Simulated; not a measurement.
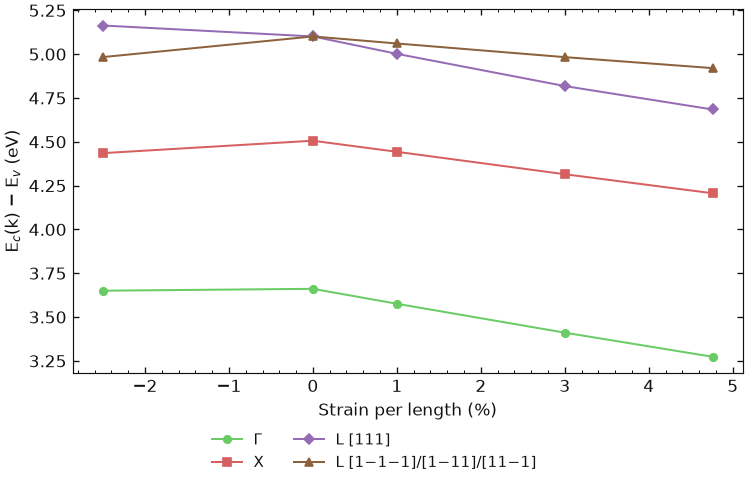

Lowest conduction level at each named k point, counted from the valence-band top at Γ.

System: rocksalt NaI, space group Fm-3m, 2 atoms in the primitive cell, relaxed with r2SCAN; unstrained, cubic a = 6.459 Å. The cell is strained biaxially in the (111) plane; the length along [111] is relaxed again with r2SCAN. Points keep the names of the unstrained cell; those that the strain makes unlike carry their directions on the cubic axes x, y, z. PBE, built-in PAW set, no spin polarisation, no spin-orbit coupling, 8×8×8 k mesh, 420 eV cutoff.

How does the strain split the L points of the conduction band?

Unstrained, the L points are equivalent. At +4.76 % the lowest conduction level is 4.68 eV at L [111] and 4.92 eV at L [1−1−1]/[1−11]/[11−1] above the valence top, a splitting of 0.24 eV, or 50 meV for each 1 % of strain on average.

Which of these conduction levels is lowest, and does that change?

The lowest is the one at Γ, over the whole range, so among these points the gap stays direct.

The values:
| strain | Γ (eV) | X (eV) | L [111] (eV) | L [1−1−1]/[1−11]/[11−1] (eV) |
| --- | --- | --- | --- | --- |
| −2.5 % | 3.65 | 4.44 | 5.16 | 4.98 |
| 0 % | 3.66 | 4.51 | 5.10 | 5.10 |
| +1 % | 3.58 | 4.44 | 5.00 | 5.06 |
| +3 % | 3.41 | 4.32 | 4.82 | 4.98 |
| +4.76 % | 3.27 | 4.21 | 4.68 | 4.92 |

The strain splits the threefold valence top at Γ, and levels count from its highest part. Spin-orbit coupling is left out, which matters for I. LDA, GGA and most meta-GGA functionals understate gaps.

Cost: 5 timed runs behind this (PBE single point; inputs of 2 atoms) needed 1.2 to 2.7 s of wall time each (median 2.6 s), on 2 to 4 threads of AMD EPYC (Zen 3) or Arm Neoverse V2 (where recorded). Launch command of the longest: `dft run input.yaml --threads 2 --pin off --max-ram 2211MiB --backend cpu --events-out ev --progress --plain --runs-dir out`. Some hosts were shared, and the program was a development build.
